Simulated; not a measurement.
# Bi chain started as a dimerised line: period, moment and channels by functional, part 2 of 4

Aim: how far do the period, the moment and the conductance of the Bi chain started as a dimerised line depend on the functional, the datasets and spin-orbit coupling, and at what cost?

DFT PBE, plane waves, PAW; relaxation of a chain's period (the session's first sound run).

So far. Step 2 (The relaxed wire, level PBE, cutoff 420 eV): The cell's length comes to 5.713 Å with no moment. The two atoms stand evenly on a line, so the true period is half of it.

## 3. Bands of the perfect wire, level PBE, cutoff 420 eV

This step: DFT PBE, plane waves, PAW; channels and complex bands of a perfect chain.

At the relaxed period the Bloch states of the perfect chain are found at each energy: those that move forward count the open channels, and those that decay describe how a disturbance dies away inside the wire itself. An energy step of 0.035 eV is under the 0.039 eV that the program asks for its thermal average at 300 K.

input.yaml reads:

```yaml
crystal:
  lattice:
    - [7.5, 0.0, 0.0]
    - [0.0, 7.5, 0.0]
    - [0.0, 0.0, 5.7127454575]
  atoms:
    - { symbol: Bi, position: [0.5, 0.5, 0.974966834] }
    - { symbol: Bi, position: [0.5, 0.5, 0.475033166] }
kpoints:
  mp_grid: { grid: [1, 1, 15] }
  band_path: { path: ["Γ", Z], npoints: 60 }
scf:
  occupations: { method: fermi_dirac, width: 0.05 }
hamiltonian:
  xc: pbe
output:
  transmission:
    e_range: [-2, 2]
    de: 0.035
    kmesh: [1, 1]
    reduced_basis: true
    leads: [[0, 0]]
  dos: { projected: true, e_range: [-6, 4] }
  write_potential: true
  write_density: true
  volumetric_format: npy
  elf: true
```

The run is started by

```console
$ dft run input.yaml --threads 4 --pin off --max-ram 8192MiB --backend cpu --events-out ev --progress --plain --runs-dir out
```

Numbers of over 12 decimals in the logs are rounded to 6 here.

The program printed:

```text
[...]
Crystal: 2 atoms, lattice volume = 321.342 Å³
Basis set: ecut = 420 eV, 6275 PW (Γ)
Bands: 19, of which v1, the nominal top of the filled ones, is band 15 counted from 1 (14 counted from 0)
Symmetry: 16 space group operations
[...]
k-points: 8 of 15
[...]
SCF iter   1: F=—  HF=-24790.774544 eV  |F-HF|=—  |Δ(HF+E_count)|=         —  Δρ=2.02e-3  dr2=2.58e-2  ethr=1.77e-3  ⟨swp⟩=6.6  Hψ=771  notcnv=0
[...]
SCF iter   6: F=-24790.767442 eV  HF=-24790.767442 eV  |F-HF|=1.80e-9  |Δ(HF+E_count)|=  6.26e-10  Δρ=9.08e-7  dr2=3.39e-9  ethr=2.45e-10  ⟨swp⟩=2.9  Hψ=602  notcnv=0
SCF 1 converged in 6 iterations: F = -24790.767442 eV  dr2 = 3.39e-9
[...]
NSCF: frozen V_eff on 61 k-points
transmission: 8 of 48 steps passed
transmission: 16 of 48 steps passed
[...]
transmission: 48 of 48 steps passed
WARN: The output density's exchange-correlation potential varies sharply where the density is thin. Do not read a vacuum level from v_tot or v_xc, or from such a field of the output density. On a cell that repeats whose density bears no net charge and no dipole along the vacuum's axis use v_es (v_loc + v_h of the components); under efield.dipole_correction with no amplitude use v_es + v_field, which holds any externa [...]
SCF converged after 6 iterations
Free energy (F): -24790.767442 eV
[...]
Internal energy: -24790.757526 eV  (E = F + TS)
E sigma→0 (E₀):  -24790.762484 eV
Entropy (-TS):   -0.009916 eV (-4.958 meV/atom)
Fermi energy:    -1.399608 eV
[...]
--- Band table (eV; the first three rows and the last of 8) ---
  k-point 0: bands = [... 11 lower, -9.4711, -5.2426, -2.9808, -2.9808, 0.4338, 0.4338, 1.4986, 3.0374]
  k-point 1: bands = [... 11 lower, -9.5852, -5.0719, -2.9569, -2.9569, 0.3572, 0.3572, 1.5183, 3.0572]
  k-point 2: bands = [... 11 lower, -9.8812, -4.6068, -2.8857, -2.8857, 0.1478, 0.1478, 1.5776, 3.1168]
  k-point 7: bands = [... 11 lower, -11.8573, -1.8698, -1.8698, -1.5549, -1.5549, -0.2029, 0.8720, 2.4950]
--- Transmission ---
  basis      : 497 plane waves across, 8 finite elements along
  points     : 1, standing for a mesh of 1 x 1
  filling    : by the input's occupations and mesh, since the crystals that have channels conduct as metals do. If one of these is a semiconductor, that mesh has misplaced its level
  energies   : 115 from -2.000000 to 1.990000 eV about the Fermi level, 0.035000 eV apart; the leads are filled to 0.000000 eV, and channels, transmission and decay are at -0.005000 eV
  crystal 0  : Bi2, at the sites [0, 0], period 5.7127 Å: whole cells are its period
    offset         : up to 0.0000 Å between an atom of the period and one for which it stands
    filled         : 38.6 meV over the level at which it is neutral
    channels       : 3.000000e0 a spin
    conductance    : 4.1323e14 S/m² at 300 K; may be off by some 0.0 % by where its bands' edges are placed, 0.0 % from the distance to neutral
```

The job ended after 37 s (4 threads of Arm Neoverse V2, shared host; peak memory 0.59 GiB; 79 s of CPU time).

This step gave:

```
channels at the energy nearest the Fermi level, one spin : 3
conductance of the lead as this run defines it           : 3.000 G₀
band gap                                                 : 0 eV
```

Table of open channels of the lead, one spin by energy, zero at the Fermi level:

```
energy (eV)  open channels of the lead, one spin
     -2.000                                    1
     -1.510                                    3
     -0.985                                    3
     -0.495                                    3
     -0.005                                    3
      0.485                                    3
      1.010                                    3
      1.500                                    3
```

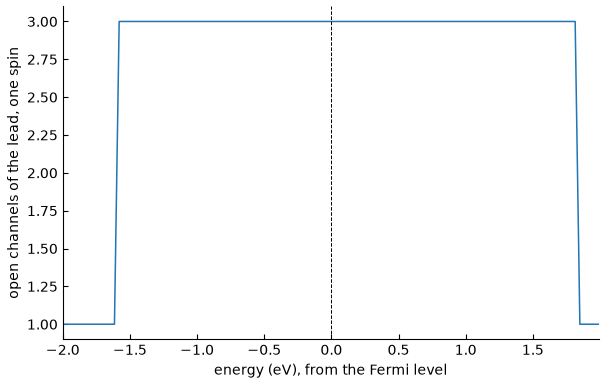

Open channels of the lead, one spin against energy.

The slowest values at each energy, most degenerate partners merged, listed up to 1.5 1/Å. Table of Im kz of the slowest decaying states by energy, zero at the Fermi level:

```
energy (eV)  decay 1 (Å⁻¹)  decay 2 (Å⁻¹)  decay 3 (Å⁻¹)  decay 4 (Å⁻¹)
     -2.000          0.304           1.15           1.32           1.40
     -1.510           1.09           1.27           1.36           1.43
     -0.985           1.03           1.21           1.32           1.38
     -0.495          0.960           1.16           1.28           1.33
     -0.005          0.887           1.10           1.23           1.28
      0.485          0.809           1.03           1.19           1.22
      1.010          0.715          0.963           1.14           1.16
      1.500          0.616          0.892           1.08           1.10
```

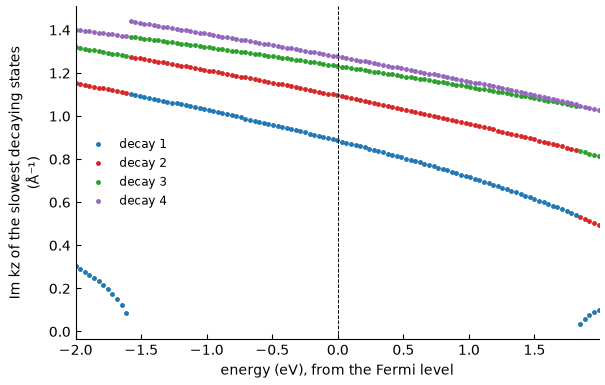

Im kz of the slowest decaying states against energy.

Electronic bands along the path, in eV, zero at the Fermi level:

```
point  band 13  band 14  band 15  band 16  band 17  band 18  band 19
    Γ    -3.84    -1.58    -1.58     1.83     1.83     2.90     4.44
    Z    -0.32    -0.32    -0.32    -0.32     1.73     1.73     4.04
```

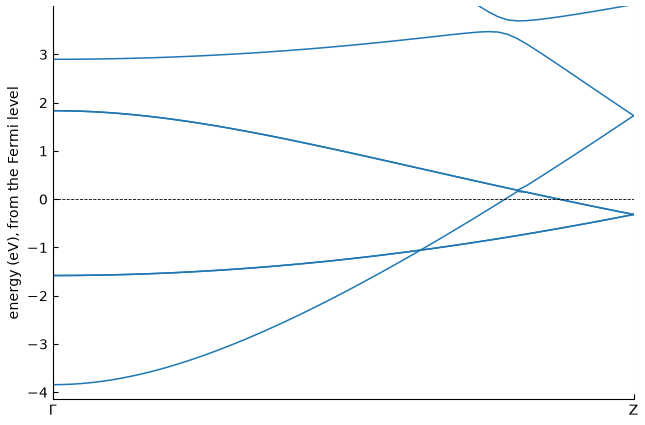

Electronic bands along the path.

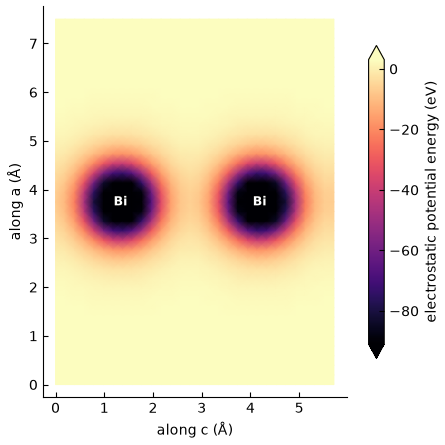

Electrostatic potential energy in the ca plane at fractional y = 0.500, with atoms of Bi within 0.2 Å of it. With pseudopotentials it is smooth inside the atoms' cores, unlike the true potential. The map starts off the cell's origin, so that atoms lie inside it.

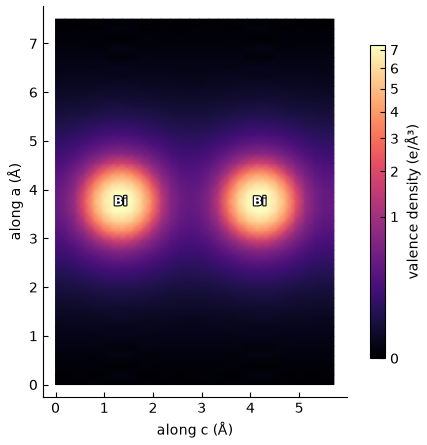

Valence density in the ca plane at fractional y = 0.500, with atoms of Bi within 0.2 Å of it. It is the smooth field of the valence electrons, not physical close to the nuclei. The map starts off the cell's origin, so that atoms lie inside it. The colour scale is stretched toward low values.

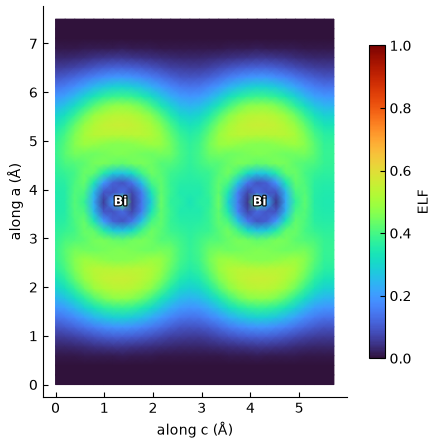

ELF in the ca plane at fractional y = 0.500, with atoms of Bi within 0.2 Å of it. It is the smooth field of the valence electrons, not physical close to the nuclei. The map starts off the cell's origin, so that atoms lie inside it.

By hand: the program gives 4.1323 × 10^14 S/m² over the cell's cross-section of 56.25 Å² = 5.625 × 10^-19 m², so one cell conducts 2.324 × 10^-4 S. Divided by G0 = 2e²/h = 7.748 × 10^-5 S this is 3.00 G0, a resistance of 4.30 kΩ.

At the computed energy nearest the Fermi level there are 3 channels a spin, and the thermal average gives 3.00 G₀.

## 4. Relaxation of atoms and period, cutoff 500 eV

This step: DFT r2SCAN, plane waves, PAW; relaxation of a chain's period.

The relaxation is repeated under another functional. r2SCAN also reads the kinetic-energy density; it often gives larger moments and wider gaps than PBE, at a higher cost. Against the first PBE run of this kind, the cutoff is 500 eV against 420.

input.yaml reads:

```yaml
crystal:
  lattice:
    - [7.5, 0.0, 0.0]
    - [0.0, 7.5, 0.0]
    - [0.0, 0.0, 5.624]
  atoms:
    - { symbol: Bi, position: [0.5, 0.5, 0.0], spin: 0.5 }
    - { symbol: Bi, position: [0.5, 0.5, 0.45], spin: 0.5 }
magnetization:
  spin_polarized: true
kpoints:
  mp_grid: { grid: [1, 1, 15] }
scf:
  occupations: { method: fermi_dirac, width: 0.05 }
hamiltonian:
  xc: r2scan
relax:
  cell: { fix: [a, b, alpha, beta, gamma] }
  max_steps: 60
```

The program printed:

```text
[...]
Crystal: 2 atoms, lattice volume = 316.350 Å³
Basis set: ecut = 500 eV, 8037 PW (Γ), exchange–correlation on 240×240×180 points (64 copies of the dense FFT grid, shifted against one another)
Bands: 20, of which v1, the nominal top of the filled ones, is band 15 counted from 1 (14 counted from 0)
Symmetry: 16 space group operations
[...]
0.000000       0.240791       0.000000
        0.000000       0.000000       0.012706
  P = ⅓ Tr σ = 0.1648 GPa (1.648 kbar)
--- Relaxed structure (5 steps of the walk, 5 accepted, 1 SCFs on fresh bases) ---
[...]
cell:  # Å, volume = 318.5214 Å³
    - [7.5, 0.0, 0.0]
    - [0.0, 7.5, 0.0]
    - [0.0, 0.0, 5.662603]
  atoms:
    - { symbol: Bi, position: [0.5, 0.5, -0.024996] }
    - { symbol: Bi, position: [0.5, 0.5, 0.474996] }
[key lines of the parts left out:]
SCF converged after 14 iterations
Magnetization: 0.0000 μB (15.0000 up, 15.0000 down)
Free energy (F): -24819.519472 eV
Fermi energy:    -1.521774 eV
```

Run time: 1.7 min. Hardware: 4 threads; peak memory 1.3 GiB; 3.8 min of CPU time.

Relaxation path:

```
step  energy less that of the first step (eV)  largest force component (eV/Å)  pressure (GPa)  volume (Å³)
   1                                   0.0000                          2.8210            1.52       316.35
   2                                  -0.2882                          0.0471           -0.36       328.05
   3                                  -0.3416                          0.1245            0.05       320.18
   4                                  -0.3438                          0.0404            0.26       317.30
   5                                  -0.3451                          0.0003            0.17       318.52
  6*                                  -0.3452                          0.0003            0.16       318.52
```

Relaxation steps marked * repeat the geometry before them on a plane-wave basis chosen anew for their cell, so energy and pressure can jump there.

Forces are held to the 16 operations that the run works with; a distortion that breaks them can't arise in this run.

```
cell as run  before  after  change
      c (Å)   5.624  5.663  +0.7 %
```

The atoms that moved most (Å, along periodic axes as changes of fractional coordinates times the final cell, across vacuum about the mean position):

```
atom     dx     dy      dz  length
 Bi1  0.000  0.000  -0.142   0.142
 Bi2  0.000  0.000   0.142   0.142
```

The relaxed structure:

```cif
data_structure
_symmetry_space_group_name_H-M 'P 1'
_symmetry_Int_Tables_number 1
_cell_length_a 7.5000
_cell_length_b 7.5000
_cell_length_c 5.6626
_cell_angle_alpha 90.000
_cell_angle_beta 90.000
_cell_angle_gamma 90.000
_cell_volume 318.52
loop_
_atom_site_label
_atom_site_type_symbol
_atom_site_fract_x
_atom_site_fract_y
_atom_site_fract_z
_atom_site_occupancy
Bi1 Bi 0.50000 0.50000 0.97500 1
Bi2 Bi 0.50000 0.50000 0.47500 1
```

The cell's length comes to 5.663 Å, -0.9 % against the first run, with no moment. The two atoms stand evenly on a line, so the true period is half of it.

## 5. Bands of the perfect wire, level r2SCAN, cutoff 500 eV

This step: DFT r2SCAN, plane waves, PAW; channels and complex bands of a perfect chain.

The channels are counted again under r2SCAN, at the period that it gave. Its window is narrower, to save time.

input.yaml reads:

```yaml
crystal:
  lattice:
    - [7.5, 0.0, 0.0]
    - [0.0, 7.5, 0.0]
    - [0.0, 0.0, 5.6626029825]
  atoms:
    - { symbol: Bi, position: [0.5, 0.5, 0.975004229] }
    - { symbol: Bi, position: [0.5, 0.5, 0.474995771] }
kpoints:
  mp_grid: { grid: [1, 1, 15] }
  band_path: { path: ["Γ", Z], npoints: 60 }
scf:
  occupations: { method: fermi_dirac, width: 0.05 }
hamiltonian:
  xc: r2scan
output:
  transmission:
    e_range: [-0.7, 0.7]
    de: 0.035
    kmesh: [1, 1]
    reduced_basis: true
    leads: [[0, 0]]
  dos: { projected: true, e_range: [-6, 4] }
```

The program printed:

```text
Warning: the atoms were moved onto the symmetric positions of the space group found under crystal.symmetry.tolerance 1.0e-5 (fractional; no operation is sought that the atoms, as they stand in a round, miss by more than twice it, and no atom is moved by as much as it), and the run uses the moved positions. Before a round's move an operation carried an atom to 4.79e-5 Å from where it should land, the largest such dist [...]
[...]
k-point 7: bands = [... 11 lower, -12.4042, -2.0584, -2.0584, -1.7100, -1.7100, -0.0315, 1.1412, 3.0577]
--- Transmission ---
  basis      : 593 plane waves across, 8 finite elements along
  points     : 1, standing for a mesh of 1 x 1
[...]
crystal 0  : Bi2, at the sites [0, 0], period 5.6626 Å: whole cells are its period
[...]
filled         : 29.5 meV over the level at which it is neutral
    channels       : 3.000000e0 a spin
[...]
[key lines of the parts left out:]
SCF converged after 6 iterations
Free energy (F): -24819.519472 eV
Fermi energy:    -1.521842 eV
```

Wall time 38 s (4 threads); peak memory 1.1 GiB; 96 s of CPU time.

The open channels of the lead, one spin stays at 3 for energy from -0.7 to 0.7 eV.

At the computed energy nearest the Fermi level there are 3 channels a spin, and the thermal average gives 3.00 G₀.

## 6. The relaxed wire

This step: DFT PBEsol, plane waves, PAW; relaxation of a chain's period.

The relaxation is repeated under another functional. PBEsol weakens PBE's gradient terms and usually lands between LDA and PBE.

input.yaml reads:

```yaml
crystal:
  lattice:
    - [7.5, 0.0, 0.0]
    - [0.0, 7.5, 0.0]
    - [0.0, 0.0, 5.624]
  atoms:
    - { symbol: Bi, position: [0.5, 0.5, 0.0], spin: 0.5 }
    - { symbol: Bi, position: [0.5, 0.5, 0.45], spin: 0.5 }
magnetization:
  spin_polarized: true
kpoints:
  mp_grid: { grid: [1, 1, 15] }
scf:
  occupations: { method: fermi_dirac, width: 0.05 }
hamiltonian:
  xc: pbesol
relax:
  cell: { fix: [a, b, alpha, beta, gamma] }
  max_steps: 60
```

The program printed:

```text
[...]
Crystal: 2 atoms, lattice volume = 316.350 Å³
Basis set: ecut = 420 eV, 6211 PW (Γ), exchange–correlation on 108×108×80 points (8 copies of the dense FFT grid, shifted against one another)
Bands: 20, of which v1, the nominal top of the filled ones, is band 15 counted from 1 (14 counted from 0)
Symmetry: 16 space group operations
[...]
0.000000       0.255669       0.000000
        0.000000       0.000000       0.017544
  P = ⅓ Tr σ = 0.1763 GPa (1.763 kbar)
--- Relaxed structure (6 steps of the walk, 5 accepted, 1 SCFs on fresh bases) ---
[...]
cell:  # Å, volume = 317.1055 Å³
    - [7.5, 0.0, 0.0]
    - [0.0, 7.5, 0.0]
    - [0.0, 0.0, 5.637431]
  atoms:
    - { symbol: Bi, position: [0.5, 0.5, -0.024998] }
    - { symbol: Bi, position: [0.5, 0.5, 0.474998] }
[key lines of the parts left out:]
SCF converged after 5 iterations
Magnetization: 0.0000 μB (15.0000 up, 15.0000 down)
Free energy (F): -24481.304646 eV
Fermi energy:    -1.425450 eV
```

Run time: 24 s. Hardware: 4 threads; peak memory 0.59 GiB; 56 s of CPU time.

Relaxation path:

```
step  energy less that of the first step (eV)  largest force component (eV/Å)  pressure (GPa)  volume (Å³)
   1                                   0.0000                          2.8563            1.42       316.35
   2                                  -0.3035                          0.2260           -0.16       324.47
   3                                  -0.3219                          0.2413           -0.10       322.12
   4                                  -0.0831                          2.2755            1.53       306.67
   5                                  -0.3425                          0.0388            0.30       315.53
   6                                  -0.3445                          0.0001            0.18       317.11
  7*                                  -0.3446                          0.0001            0.18       317.11
```

Relaxation steps marked * repeat the geometry before them on a plane-wave basis chosen anew for their cell, so energy and pressure can jump there. Relaxation step 4 was tried and not accepted.

Forces are held to the 16 operations that the run works with; a distortion that breaks them can't arise in this run.

```
cell as run  before  after  change
      c (Å)   5.624  5.637  +0.2 %
```

The atoms that moved most (Å, along periodic axes as changes of fractional coordinates times the final cell, across vacuum about the mean position):

```
atom     dx     dy      dz  length
 Bi1  0.000  0.000  -0.141   0.141
 Bi2  0.000  0.000   0.141   0.141
```

The relaxed structure:

```xyz
2
Lattice="7.5000 0.0000 0.0000 0.0000 7.5000 0.0000 0.0000 0.0000 5.6374" Properties=species:S:1:pos:R:3
Bi    3.7500    3.7500   -0.1409
Bi    3.7500    3.7500    2.6778
```

The cell's length comes to 5.637 Å, -1.3 % against the first run, with no moment. The two atoms stand evenly on a line, so the true period is half of it.

## 7. Bands of the perfect wire, level PBEsol, cutoff 420 eV

This step: DFT PBEsol, plane waves, PAW; channels and complex bands of a perfect chain.

The channels are counted again under PBEsol, at the period that it gave.

input.yaml reads:

```yaml
crystal:
  lattice:
    - [7.5, 0.0, 0.0]
    - [0.0, 7.5, 0.0]
    - [0.0, 0.0, 5.6374306009]
  atoms:
    - { symbol: Bi, position: [0.5, 0.5, 0.975001749] }
    - { symbol: Bi, position: [0.5, 0.5, 0.474998251] }
kpoints:
  mp_grid: { grid: [1, 1, 15] }
  band_path: { path: ["Γ", Z], npoints: 60 }
scf:
  occupations: { method: fermi_dirac, width: 0.05 }
hamiltonian:
  xc: pbesol
output:
  transmission:
    e_range: [-2, 2]
    de: 0.035
    kmesh: [1, 1]
    reduced_basis: true
    leads: [[0, 0]]
  dos: { projected: true, e_range: [-6, 4] }
```

The program printed:

```text
[...]
Crystal: 2 atoms, lattice volume = 317.105 Å³
Basis set: ecut = 420 eV, 6211 PW (Γ)
Bands: 19, of which v1, the nominal top of the filled ones, is band 15 counted from 1 (14 counted from 0)
Symmetry: 32 space group operations
[...]
k-points: 8 of 15
[...]
k-point 7: bands = [... 11 lower, -11.9779, -1.9303, -1.9303, -1.6014, -1.6014, -0.0786, 1.0366, 2.6029]
--- Transmission ---
  basis      : 497 plane waves across, 7 finite elements along
  points     : 1, standing for a mesh of 1 x 1
[...]
crystal 0  : Bi2, at the sites [0, 0], period 5.6374 Å: whole cells are its period
[...]
filled         : 37.2 meV over the level at which it is neutral
    channels       : 3.000000e0 a spin
[...]
[key lines of the parts left out:]
SCF converged after 6 iterations
Free energy (F): -24481.304661 eV
Fermi energy:    -1.425440 eV
```

Elapsed: 30 s, on 4 threads; peak memory 0.62 GiB; 73 s of CPU time.

At the computed energy nearest the Fermi level there are 3 channels a spin, and the thermal average gives 3.00 G₀.

[end of part 2 of 4]

[Logs are printed without paths, hosts, clocks, repeated set-up lines and the standing remarks that a program may print on its own settings, such as how far it seeks lower states.]

[Hosts, paths, dates, database ids (printed as entryN), source tags and the programs' standing remarks are cut or masked in the printed files.]
